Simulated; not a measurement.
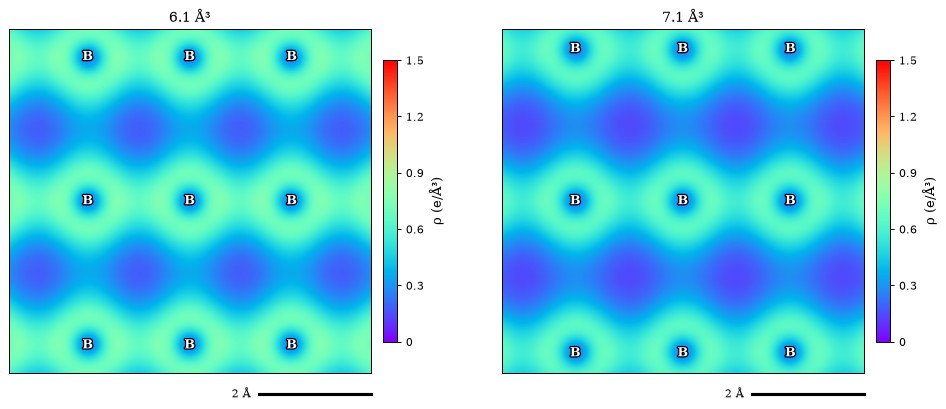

B. The valence electron density of cells scaled evenly to different volumes (given per atom above each panel), on the (011) plane of each (indices in the axes of the cell below), at one length scale and on one colour scale.

A generated structure, not necessarily the stable one; computed without spin polarisation.

All numbers below come from DFT, PBEsol, plane waves (420 eV) with PAW, scalar-relativistic.

The largest cell:

```xyz
1
Lattice="1.9250 0.0000 0.0000 0.0000 1.9250 0.0000 0.0000 0.0000 1.9250" Properties=species:S:1:pos:R:3 pbc="T T T"
B     0.0000    0.0000    0.0000
```

| volume (Å³/atom) | B–B contact in the plane (Å) | ρ at its midpoint (e/Å³) | pressure (GPa) | 
| --- | --- | --- | --- |
| 6.08 | 1.825 | 0.666 | 23.7 | 
| 6.87 | 1.901 | ? | ? | 
| 7.13 | 1.925 | 0.566 | −16.0 | 

Estimate the missing row, and compare with the calculation.

Answer. Over the known rows ln ρ falls by 1.63 per Å of B–B distance (the line through the two), which gives 0.589 e/Å³ at 1.901 Å; the calculation gives 0.588 e/Å³. For the pressure, a straight line in volume between the neighbouring rows gives −6.2 GPa; the calculation gives −8.6, lower because pressure rises ever faster on compression.

Time and hardware: 3 timed runs behind this (PBEsol equation of state) needed 0.62 to 0.65 s of wall time each, on 2 threads of Arm Neoverse V2. Launch command: `dft run input.yaml --threads 2 --pin off --max-ram 5120MiB --backend cpu --events-out ev --progress --plain --runs-dir out`. The hosts were shared, so the times are rough. The program was a development build.
